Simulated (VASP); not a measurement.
## Molecular dynamics of SiC (part 5 of 5)

The same run, continued: SiC (disordered cell, 16 atoms in the cell); Kohn-Sham DFT of a periodic cell, PBE, VASP PAW PBE potentials, recommended, no spin polarisation (VASP 6.6.1); cutoff 520 eV, 3×2×3 k-mesh, Gaussian smearing of 0.1 eV. 

Geometry of the input (Å; fractional positions):
```
5.5030  0.6239  0.4400
0.0570  7.1005  -0.7558
-0.3224  0.5885  5.4389
Si 0.2791  0.2449  0.3863
Si 0.5253  0.7426  0.0002
Si 0.3272  0.9204  0.6212
Si 0.8117  0.8341  0.4328
Si 0.7200  0.1925  0.5593
Si 0.8968  0.9319  0.9000
Si 0.9990  0.5132  0.6232
Si 0.3052  0.4348  0.9759
C  0.2980  0.6143  0.3448
C  0.1786  0.8917  0.2206
C  0.3649  0.0832  0.0061
C  0.0865  0.2006  0.7743
C  0.9331  0.6294  0.0946
C  0.5705  0.5877  0.6118
C  0.6774  0.2325  0.9923
C  0.6503  0.4687  0.2346
```

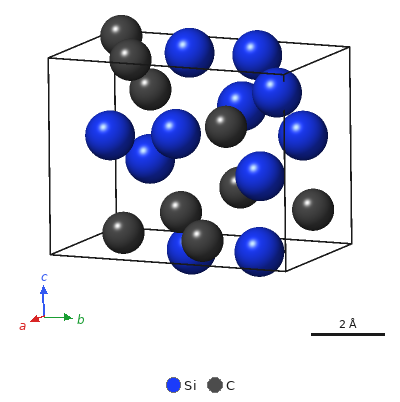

Figure 1. The geometry at step 20 of the log (spheres-only view of the cell of the calculation, seen slightly off an axis).

## CONTCAR
```
SiC
   1.00000000000000
     5.5030099999999997    0.6238840000000000    0.4399500000000000
     0.0570240000000000    7.1005070000000003   -0.7557739999999999
    -0.3224200000000000    0.5884509999999999    5.4389490000000000
  Si              C
     8     8
Direct
     0.2712373885366001    0.2018194369827565    0.4168471269220431
     0.5035370798491785    0.7467964520330000    0.0220099138657828
     0.3615794677182054    0.8729913022772697    0.5368553057936351
     0.8104247187925190    0.8369784614980542    0.4520989595412800
     0.6826542130423399    0.1751404938976265    0.6109813749686768
     0.9859103082454396    0.9790680782391034    0.9014455491801716
     0.9889611119380508    0.5608471007444067    0.6998010010367204
     0.3134456020344910    0.4260311201198461    0.9538137790021594
     0.3231526218620141    0.5789562275579949    0.2133721027562887
     0.2887581157109915    0.8923642214661511    0.1831285737111053
     0.3749477099914652    0.1958782379902529    0.1269603233670809
     0.1127901929298457    0.1308481382707926    0.6746794718261274
     0.7865217553033649    0.6548351603496535    0.0674643253232446
     0.4566303384925791    0.6851570041498487    0.7022811279739049
     0.5319537682641708    0.1762102783301188    0.8729871272729912
     0.7593980168815502    0.4282014518860191    0.2159722291305114

  0.69659478E-02 -0.22028034E-02  0.31756660E-02
 -0.46695032E-02 -0.62593102E-02 -0.13231533E-02
 -0.11684005E-02 -0.29982278E-02 -0.24726095E-01
  0.12069199E-02 -0.45544864E-02  0.29130976E-02
 -0.26579590E-02  0.35629422E-03  0.94999196E-03
  0.18421393E-01  0.12960215E-01  0.39515353E-02
 -0.28249498E-02  0.10539857E-01  0.12767554E-01
 -0.72853661E-02  0.15617070E-01 -0.80593654E-02
  0.56566540E-02 -0.22788053E-01 -0.27401879E-01
  0.15231538E-01  0.47065072E-02  0.93475833E-02
  0.46402489E-02  0.11828040E-01  0.19129040E-01
 -0.14296944E-01 -0.32964416E-01 -0.10911433E-01
 -0.17075740E-03  0.10367181E-01 -0.12742587E-01
 -0.12234081E-01  0.16000593E-01  0.37838060E-01
 -0.23730858E-01 -0.26425382E-01  0.42944963E-02
  0.62258797E-02 -0.15577106E-01  0.46496444E-02

           1
   1.00000000000000
  0.10000000E+01  0.00000000E+00  0.00000000E+00  0.00000000E+00
  0.27253232E+00  0.20136100E+00  0.41726255E+00
  0.50268009E+00  0.74601365E+00  0.21727186E-01
  0.36110306E+00  0.87298455E+00  0.53234679E+00
  0.81067578E+00  0.83628031E+00  0.45251724E+00
  0.68218351E+00  0.17521356E+00  0.61120427E+00
  0.98928114E+00  0.98054256E+00  0.90210430E+00
  0.98858419E+00  0.56215250E+00  0.70236031E+00
  0.31203623E+00  0.42844000E+00  0.95278072E+00
  0.32388814E+00  0.57613717E+00  0.20788280E+00
  0.29161250E+00  0.89264968E+00  0.18465599E+00
  0.37598923E+00  0.19715335E+00  0.13057031E+00
  0.11009674E+00  0.12663893E+00  0.67230628E+00
  0.78635061E+00  0.65648428E+00  0.65364485E-01
  0.45481936E+00  0.68696012E+00  0.70963504E+00
  0.52771534E+00  0.17280642E+00  0.87364656E+00
  0.76057905E+00  0.42586782E+00  0.21640730E+00
  0.00000000E+00  0.00000000E+00  0.00000000E+00
  0.00000000E+00  0.00000000E+00  0.00000000E+00
  0.00000000E+00  0.00000000E+00  0.00000000E+00
  0.00000000E+00  0.00000000E+00  0.00000000E+00
  0.00000000E+00  0.00000000E+00  0.00000000E+00
  0.00000000E+00  0.00000000E+00  0.00000000E+00
  0.00000000E+00  0.00000000E+00  0.00000000E+00
  0.00000000E+00  0.00000000E+00  0.00000000E+00
  0.00000000E+00  0.00000000E+00  0.00000000E+00
  0.00000000E+00  0.00000000E+00  0.00000000E+00
  0.00000000E+00  0.00000000E+00  0.00000000E+00
  0.00000000E+00  0.00000000E+00  0.00000000E+00
  0.00000000E+00  0.00000000E+00  0.00000000E+00
  0.00000000E+00  0.00000000E+00  0.00000000E+00
  0.00000000E+00  0.00000000E+00  0.00000000E+00
  0.00000000E+00  0.00000000E+00  0.00000000E+00
  0.00000000E+00  0.00000000E+00  0.00000000E+00
  0.00000000E+00  0.00000000E+00  0.00000000E+00
  0.00000000E+00  0.00000000E+00  0.00000000E+00
  0.00000000E+00  0.00000000E+00  0.00000000E+00
  0.00000000E+00  0.00000000E+00  0.00000000E+00
  0.00000000E+00  0.00000000E+00  0.00000000E+00
  0.00000000E+00  0.00000000E+00  0.00000000E+00
  0.00000000E+00  0.00000000E+00  0.00000000E+00
  0.00000000E+00  0.00000000E+00  0.00000000E+00
  0.00000000E+00  0.00000000E+00  0.00000000E+00
  0.00000000E+00  0.00000000E+00  0.00000000E+00
  0.00000000E+00  0.00000000E+00  0.00000000E+00
  0.00000000E+00  0.00000000E+00  0.00000000E+00
  0.00000000E+00  0.00000000E+00  0.00000000E+00
  0.00000000E+00  0.00000000E+00  0.00000000E+00
  0.00000000E+00  0.00000000E+00  0.00000000E+00
```

## Trajectory as extended XYZ (Å, eV, eV/Å), 13 of the 40 frames kept, from step=0 to step=39
```
16
Lattice="5.5030 0.6239 0.4400 0.0570 7.1005 -0.7558 -0.3224 0.5885 5.4389" Properties=species:S:1:pos:R:3:forces:R:3 step=0 energy=-82.52096 temperature=898.0
Si    1.4251    2.1403    2.0387    0.2329  -0.7234   0.4401
Si    2.9329    5.6006   -0.3292    0.1845  -0.1155   0.1386
Si    1.6525    7.1050    2.8269   -0.5535   0.4766  -0.2876
Si    4.3749    6.6833    2.0807    0.4565  -0.3739  -0.1942
Si    3.7931    2.1451    3.2133   -0.4002   0.7642   0.5543
Si    4.6979    7.7062    4.5854    0.7720   0.4486   0.7296
Si    5.3259    4.6339    3.4413   -0.3172  -0.0634   0.0959
Si    1.3896    3.8518    5.1134   -0.1788  -0.1047   0.1922
C     1.5637    4.7507    1.5424    0.5379  -0.1913   0.6998
C     0.9626    6.5725    0.6044    0.5969  -0.0493   0.1957
C     2.0106    0.8223    0.1309   -0.3567   0.8047   0.1032
C     0.2377    1.9341    4.0976    1.2661  -0.5093  -0.3904
C     5.1404    5.1069    0.4492   -1.5817  -0.1752   0.0042
C     2.9759    4.8890    3.1346    0.1024   0.5104  -0.5440
C     3.4210    2.6576    5.5191   -1.3295  -0.9093  -0.7443
C     3.5297    3.8717    1.2076    0.5704   0.2231  -0.9729
16
Lattice="5.5030 0.6239 0.4400 0.0570 7.1005 -0.7558 -0.3224 0.5885 5.4389" Properties=species:S:1:pos:R:3:forces:R:3 step=3 energy=-82.57118 temperature=923.9
Si    1.4093    2.1196    2.0484    0.2464  -0.6466   0.5228
Si    2.9199    5.6104   -0.3260    0.1804  -0.0588   0.2011
Si    1.6750    7.0789    2.8093   -0.4801   0.3172  -0.3364
Si    4.3683    6.6973    2.0905    0.4380  -0.4304  -0.2055
Si    3.7836    2.1195    3.2256   -0.4333   0.8452   0.5513
Si    4.7194    7.7249    4.5751    0.7998   0.4555   0.7617
Si    5.3247    4.6644    3.4665   -0.3689  -0.0608   0.0945
Si    1.4027    3.8270    5.1075   -0.0455  -0.1418   0.1973
C     1.5614    4.7581    1.5001    0.4797  -0.2691   0.5037
C     0.9787    6.5811    0.5815    0.6288  -0.0349   0.1708
C     2.0143    0.8535    0.1464   -0.2591   0.8644   0.1131
C     0.2366    1.9249    4.0766    1.2619  -0.5072  -0.4612
C     5.1399    5.0983    0.4540   -1.6972  -0.3003   0.0014
C     2.9339    4.8985    3.1494    0.0803   0.6305  -0.3866
C     3.3961    2.6737    5.4975   -1.5264  -0.8724  -0.6991
C     3.5550    3.8731    1.2187    0.7042   0.2049  -1.0206
16
Lattice="5.5030 0.6239 0.4400 0.0570 7.1005 -0.7558 -0.3224 0.5885 5.4389" Properties=species:S:1:pos:R:3:forces:R:3 step=6 energy=-82.76738 temperature=1025.2
Si    1.3941    2.0969    2.0597    0.2730  -0.5486   0.6194
Si    2.9074    5.6200   -0.3222    0.1756  -0.0398   0.2605
Si    1.6960    7.0538    2.7907   -0.4076   0.1364  -0.3937
Si    4.3631    6.7100    2.0996    0.4223  -0.5050  -0.2127
Si    3.7728    2.0965    3.2395   -0.4864   0.9358   0.5695
Si    4.7435    7.7451    4.5671    0.8248   0.5040   0.7672
Si    5.3224    4.6948    3.4920   -0.4022  -0.0694   0.1080
Si    1.4157    3.8017    5.1022    0.0875  -0.1790   0.2007
C     1.5626    4.7636    1.4615    0.4899  -0.3799   0.2909
C     0.9993    6.5895    0.5599    0.6585  -0.0212   0.1722
C     2.0161    0.8910    0.1626   -0.1210   1.0362   0.1021
C     0.2447    1.9120    4.0523    1.2798  -0.5357  -0.5373
C     5.1270    5.0875    0.4587   -1.8893  -0.4548   0.0204
C     2.8924    4.9127    3.1615   -0.0060   0.7689  -0.2137
C     3.3601    2.6834    5.4707   -1.7614  -0.9009  -0.6929
C     3.5853    3.8759    1.2223    0.8686   0.2421  -1.0754
16
Lattice="5.5030 0.6239 0.4400 0.0570 7.1005 -0.7558 -0.3224 0.5885 5.4389" Properties=species:S:1:pos:R:3:forces:R:3 step=10 energy=-83.33752 temperature=1319.6
Si    1.3753    2.0641    2.0778    0.3435  -0.3847   0.7295
Si    2.8917    5.6327   -0.3158    0.1698  -0.0836   0.3586
Si    1.7221    7.0209    2.7640   -0.2805  -0.1434  -0.4694
Si    4.3582    6.7245    2.1108    0.3977  -0.6097  -0.2302
Si    3.7561    2.0705    3.2610   -0.5586   1.0613   0.6359
Si    4.7795    7.7745    4.5602    0.8471   0.6475   0.7396
Si    5.3174    4.7348    3.5265   -0.4145  -0.1403   0.1456
Si    1.4334    3.7671    5.0961    0.2524  -0.2214   0.1943
C     1.5697    4.7663    1.4129    0.5792  -0.5965  -0.0061
C     1.0343    6.6004    0.5330    0.7260  -0.0222   0.1761
C     2.0174    0.9532    0.1855    0.1421   1.4897   0.1123
C     0.2697    1.8887    4.0137    1.2344  -0.6088  -0.6334
C     5.0881    5.0679    0.4655   -2.3726  -0.7115   0.1384
C     2.8368    4.9404    3.1753   -0.2496   1.0158  -0.0069
C     3.2921    2.6860    5.4273   -2.0711  -1.1117  -0.7324
C     3.6360    3.8826    1.2150    1.2484   0.4189  -1.1662
16
Lattice="5.5030 0.6239 0.4400 0.0570 7.1005 -0.7558 -0.3224 0.5885 5.4389" Properties=species:S:1:pos:R:3:forces:R:3 step=13 energy=-84.09551 temperature=1710.9
Si    1.3624    2.0381    2.0939    0.4325  -0.2336   0.7209
Si    2.8805    5.6418   -0.3097    0.1777  -0.1982   0.4425
Si    1.7406    6.9958    2.7423   -0.1295  -0.4229  -0.5058
Si    4.3559    6.7332    2.1183    0.3559  -0.7043  -0.2476
Si    3.7415    2.0547    3.2793   -0.5848   1.1410   0.6999
Si    4.8095    7.7988    4.5577    0.8589   0.7620   0.7002
Si    5.3122    4.7644    3.5529   -0.3937  -0.1993   0.1849
Si    1.4475    3.7404    5.0922    0.3057  -0.1352   0.1441
C     1.5799    4.7635    1.3767    0.6444  -0.7766  -0.2423
C     1.0667    6.6084    0.5144    0.8250  -0.0750   0.1511
C     2.0194    1.0121    0.2036    0.4003   1.9046   0.1463
C     0.2989    1.8661    3.9795    1.0170  -0.6267  -0.6294
C     5.0392    5.0472    0.4717   -2.9605  -1.0055   0.3487
C     2.7932    4.9696    3.1855   -0.4724   1.2207   0.1201
C     3.2238    2.6786    5.3886   -2.1589  -1.3844  -0.7693
C     3.6843    3.8911    1.1998    1.6787   0.7469  -1.2591
16
Lattice="5.5030 0.6239 0.4400 0.0570 7.1005 -0.7558 -0.3224 0.5885 5.4389" Properties=species:S:1:pos:R:3:forces:R:3 step=16 energy=-85.22537 temperature=2293.8
Si    1.3509    2.0113    2.1122    0.5501  -0.0619   0.6178
Si    2.8698    5.6504   -0.3023    0.2257  -0.3775   0.5299
Si    1.7587    6.9693    2.7190    0.0167  -0.7269  -0.5422
Si    4.3548    6.7396    2.1251    0.2877  -0.8225  -0.2131
Si    3.7252    2.0424    3.2999   -0.6040   1.1816   0.7607
Si    4.8422    7.8254    4.5574    0.8820   0.8055   0.6122
Si    5.3057    4.7933    3.5799   -0.3405  -0.2194   0.2397
Si    1.4626    3.7134    5.0888    0.0801   0.2810   0.0230
C     1.5947    4.7551    1.3387    0.6056  -0.9413  -0.4417
C     1.1050    6.6158    0.4968    0.9617  -0.1799   0.1389
C     2.0243    1.0847    0.2227    0.7557   2.1982   0.1427
C     0.3353    1.8391    3.9409    0.6124  -0.6424  -0.5418
C     4.9688    5.0193    0.4805   -3.6063  -1.4851   0.6134
C     2.7462    5.0076    3.1966   -0.6185   1.4418   0.1733
C     3.1402    2.6612    5.3443   -1.9663  -1.8312  -0.7125
C     3.7448    3.9052    1.1754    2.1627   1.3798  -1.4090
16
Lattice="5.5030 0.6239 0.4400 0.0570 7.1005 -0.7558 -0.3224 0.5885 5.4389" Properties=species:S:1:pos:R:3:forces:R:3 step=20 energy=-87.39745 temperature=3412.6
Si    1.3382    1.9755    2.1395    0.7154   0.1975   0.2450
Si    2.8567    5.6598   -0.2898    0.2322  -0.6467   0.6530
Si    1.7830    6.9304    2.6853    0.1980  -1.0573  -0.6607
Si    4.3545    6.7443    2.1332    0.1044  -0.9034  -0.0604
Si    3.7004    2.0317    3.3309   -0.6073   1.0534   0.8323
Si    4.8901    7.8648    4.5598    0.9417   0.7846   0.4511
Si    5.2956    4.8309    3.6171   -0.1713  -0.1279   0.2735
Si    1.4826    3.6793    5.0842   -0.8615   1.6630  -0.2518
C     1.6209    4.7332    1.2830    0.3518  -1.0911  -0.6311
C     1.1672    6.6235    0.4749    1.1487  -0.3458   0.0911
C     2.0400    1.2059    0.2500    1.2402   1.9627   0.3310
C     0.3899    1.7956    3.8834   -0.2665  -0.7554  -0.3212
C     4.8341    4.9643    0.4995   -3.8857  -2.2018   0.8770
C     2.6765    5.0750    3.2132   -0.6707   1.8103   0.2292
C     3.0074    2.6163    5.2776   -1.0508  -2.7219  -0.5033
C     3.8503    3.9408    1.1268    2.5610   2.4047  -1.5519
16
Lattice="5.5030 0.6239 0.4400 0.0570 7.1005 -0.7558 -0.3224 0.5885 5.4389" Properties=species:S:1:pos:R:3:forces:R:3 step=23 energy=-88.89573 temperature=4169.8
Si    1.3312    1.9492    2.1609    0.8708   0.3827  -0.1719
Si    2.8477    5.6646   -0.2781    0.1567  -0.8230   0.6187
Si    1.8018    6.8975    2.6577    0.1021  -1.0874  -0.7953
Si    4.3548    6.7446    2.1390    0.0757  -0.6795   0.1624
Si    3.6797    2.0275    3.3571   -0.4614   0.8199   0.8109
Si    4.9294    7.8971    4.5632    1.0390   0.7225   0.2672
Si    5.2873    4.8586    3.6460    0.0228  -0.0174   0.2361
Si    1.4947    3.6594    5.0799   -2.0419   3.4453  -0.5772
C     1.6438    4.7077    1.2360    0.0563  -1.0770  -0.7702
C     1.2233    6.6266    0.4593    1.1184  -0.4174   0.1379
C     2.0613    1.3130    0.2734    0.4890   0.4280   1.2180
C     0.4292    1.7567    3.8375   -1.1807  -0.8682  -0.1262
C     4.7020    4.9065    0.5200   -0.5924   0.6487  -1.0936
C     2.6187    5.1405    3.2278   -0.5608   1.8930   0.4643
C     2.8989    2.5606    5.2229    1.1701  -2.8426  -0.7363
C     3.9494    3.9854    1.0781   -0.2652  -0.5404   0.3642
16
Lattice="5.5030 0.6239 0.4400 0.0570 7.1005 -0.7558 -0.3224 0.5885 5.4389" Properties=species:S:1:pos:R:3:forces:R:3 step=26 energy=-87.68760 temperature=3571.1
Si    1.3270    1.9241    2.1818    1.2767   0.5980  -0.6877
Si    2.8392    5.6669   -0.2646    0.2669  -1.0463   0.3559
Si    1.8209    6.8614    2.6276   -0.2681  -0.6259  -1.1056
Si    4.3553    6.7428    2.1453    0.0550  -0.4288   0.3198
Si    3.6576    2.0258    3.3858   -0.3089   0.5574   0.5284
Si    4.9719    7.9317    4.5675    1.0398   0.5833   0.1915
Si    5.2791    4.8863    3.6755    0.2080   0.0713   0.1765
Si    1.5006    3.6502    5.0738   -2.9182   5.2956  -1.0678
C     1.6670    4.6745    1.1833   -0.2560  -0.9955  -1.0255
C     1.2874    6.6266    0.4447    0.8623  -0.3847   0.3241
C     2.0845    1.4222    0.3067   -2.9243  -2.5091   3.9615
C     0.4599    1.7114    3.7906   -1.9815  -1.1314   0.0830
C     4.5701    4.8609    0.5282    8.5142  14.7760  -9.6889
C     2.5570    5.2194    3.2458   -0.2897   1.5351   1.0488
C     2.8002    2.4854    5.1621    5.6608  -1.4005  -2.4798
C     4.0421    4.0185    1.0366   -8.9351 -14.9094   9.0655
16
Lattice="5.5030 0.6239 0.4400 0.0570 7.1005 -0.7558 -0.3224 0.5885 5.4389" Properties=species:S:1:pos:R:3:forces:R:3 step=29 energy=-89.18775 temperature=4321.3
Si    1.3268    1.9009    2.2005    1.8498   0.8314  -1.3209
Si    2.8316    5.6659   -0.2500    0.4253  -1.3863  -0.2374
Si    1.8391    6.8236    2.5939   -0.8921   0.7040  -1.8636
Si    4.3560    6.7396    2.1526    0.0400  -0.3988   0.3994
Si    3.6345    2.0258    3.4161   -0.1156   0.2876   0.0141
Si    5.0176    7.9681    4.5725    1.0104   0.4495   0.2069
Si    5.2715    4.9141    3.7057    0.2644   0.0801   0.2727
Si    1.4977    3.6571    5.0643   -2.8033   5.9050  -1.4580
C     1.6883    4.6339    1.1232   -0.4880  -1.1352  -1.2179
C     1.3577    6.6238    0.4326    0.4676  -0.2063   0.6954
C     2.0877    1.5147    0.3684   -4.0540  -3.2647   5.8214
C     0.4766    1.6580    3.7444   -2.3926  -1.4762   0.4194
C     4.4888    4.9078    0.4751    3.1847   8.2368  -5.6323
C     2.4933    5.3090    3.2716    0.3844   0.3667   1.9023
C     2.7405    2.3994    5.0835    6.4077  -0.7051  -3.2630
C     4.0811    3.9583    1.0521   -3.2594  -8.2859   5.2501
16
Lattice="5.5030 0.6239 0.4400 0.0570 7.1005 -0.7558 -0.3224 0.5885 5.4389" Properties=species:S:1:pos:R:3:forces:R:3 step=32 energy=-90.43565 temperature=4968.5
Si    1.3322    1.8803    2.2152    2.3019   1.0921  -1.7367
Si    2.8252    5.6607   -0.2362    0.1357  -1.5970  -1.1725
Si    1.8545    6.7881    2.5544   -1.8257   2.6478  -3.1582
Si    4.3568    6.7351    2.1611    0.1877  -0.6904   0.2980
Si    3.6112    2.0267    3.4463    0.4710   0.0355  -1.2257
Si    5.0664    8.0058    4.5781    0.9603   0.3861   0.3368
Si    5.2647    4.9422    3.7368    0.1368   0.1784   0.5722
Si    1.4863    3.6817    5.0505   -1.8472   4.5576  -1.4296
C     1.7064    4.5851    1.0545   -0.3799  -1.3060  -1.2525
C     1.4311    6.6198    0.4256   -0.3047   0.2068   1.2148
C     2.0650    1.5847    0.4687   -0.0289  -1.9094   2.0943
C     0.4761    1.5939    3.7013   -2.5110  -1.7329   0.7718
C     4.4340    5.0144    0.3815    0.1573  -2.8531   1.6229
C     2.4326    5.4009    3.3115    1.1993  -1.4970   3.2035
C     2.7231    2.3082    4.9849    0.6052  -0.4835   1.4296
C     4.0932    3.8381    1.1053    0.7310   2.9621  -1.5811
16
Lattice="5.5030 0.6239 0.4400 0.0570 7.1005 -0.7558 -0.3224 0.5885 5.4389" Properties=species:S:1:pos:R:3:forces:R:3 step=36 energy=-88.93906 temperature=4208.2
Si    1.3502    1.8582    2.2271    1.6343   1.6723  -0.4776
Si    2.8166    5.6461   -0.2241   -1.1499  -1.5027  -2.4333
Si    1.8660    6.7538    2.4859   -2.3427   3.5153  -4.4257
Si    4.3589    6.7257    2.1736    0.3513  -1.1252  -0.0682
Si    3.5833    2.0281    3.4792    2.2485  -0.0647  -3.9172
Si    5.1360    8.0579    4.5873    0.6730   0.0918   0.7064
Si    5.2560    4.9807    3.7811   -0.2816   0.4485   0.8929
Si    1.4626    3.7351    5.0257   -0.8096   1.6283  -0.8304
C     1.7269    4.5057    0.9494    0.0885  -0.9778  -0.6240
C     1.5241    6.6176    0.4303   -1.6862   1.0556   1.8053
C     2.0355    1.6568    0.6202    2.6021  -1.2935  -3.6348
C     0.4479    1.4892    3.6522   -1.8743  -1.6956   0.5979
C     4.3685    5.1294    0.2728    3.2045  -4.2676   3.2729
C     2.3651    5.5055    3.4018    1.3460  -2.6216   4.1387
C     2.7030    2.1833    4.8754   -4.2878   1.0098   7.2366
C     4.1147    3.7060    1.1618    0.2715   4.1200  -2.2647
16
Lattice="5.5030 0.6239 0.4400 0.0570 7.1005 -0.7558 -0.3224 0.5885 5.4389" Properties=species:S:1:pos:R:3:forces:R:3 step=39 energy=-88.16972 temperature=3811.6
Si    1.3697    1.8475    2.2340    0.3791   2.0615   1.7672
Si    2.8065    5.6297   -0.2232   -2.0199  -1.0650  -2.2340
Si    1.8665    6.7402    2.4192   -1.7634   1.7759  -3.2933
Si    4.3617    6.7146    2.1829    0.4102  -1.3101  -0.3195
Si    3.5696    2.0290    3.4911    2.7453   0.1474  -4.2749
Si    5.1907    8.0974    4.5967    0.1597  -0.4166   1.3462
Si    5.2486    5.0111    3.8174   -0.6043   0.6419   0.9659
Si    1.4417    3.7819    5.0037   -0.3287  -0.4299  -1.2026
C     1.7425    4.4381    0.8651    0.3177   0.1528   0.7852
C     1.5809    6.6242    0.4486   -2.4326   1.6985   2.0437
C     2.0336    1.6995    0.7074    3.4613  -1.5699  -6.8550
C     0.4106    1.3965    3.6203   -0.9427  -1.1441  -0.4344
C     4.3438    5.1801    0.2181    5.4260  -4.0003   3.4442
C     2.3255    5.5631    3.5027    0.3605  -1.7610   1.9625
C     2.6559    2.0968    4.8490   -5.0249   1.6129   8.1536
C     4.1338    3.6413    1.1851   -0.1451   3.6174  -1.8732
```

The PBE dynamics run behind this (16 atoms in its input) took 27 min (wall time) on one MPI rank of Intel Xeon Platinum 8488C (Sapphire Rapids). Command: `mpirun -np 1 vasp_std > vasp.out`. The host was shared with other jobs.
